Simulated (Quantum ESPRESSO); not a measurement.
```xyz
1
Lattice="2.4518 0.0000 0.0000 0.0000 2.4518 0.0000 0.0000 0.0000 23.8000" Properties=species:S:1:pos:R:3 pbc="T T T"
Ir    0.0000    0.0000    7.0001
```

Method: Kohn-Sham DFT of a periodic cell, PBE, PseudoDojo 0.5 SR PBE standard (Quantum ESPRESSO 7.5).

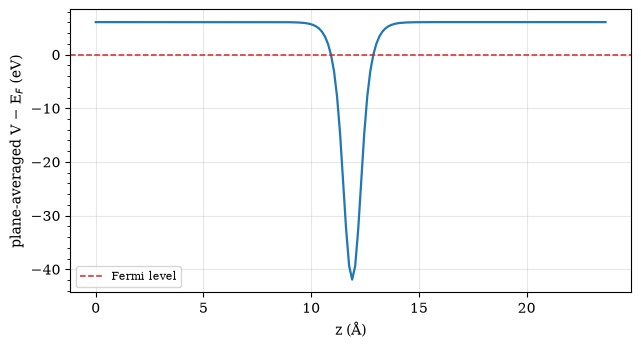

Ir. Plane average of the electrostatic potential (local pseudopotential plus Hartree) felt by an electron across the slab.

Core electrons are replaced by pseudopotentials, and the valence fields are smoothed inside the atomic spheres.

Question: How far above the Fermi level of the calculation is the vacuum level?

Answer: 6.1 eV.

Question: How thick is the slab, and how wide the vacuum?

Answer: The outermost nuclei are 0.0 Å apart, in 1 atomic plane; the rest of the cell's height, 23.8 Å, is vacuum.

Timing: the Quantum ESPRESSO run behind this took 35 s of wall time on 2 MPI ranks of Arm Neoverse V2. The host was shared with other jobs.
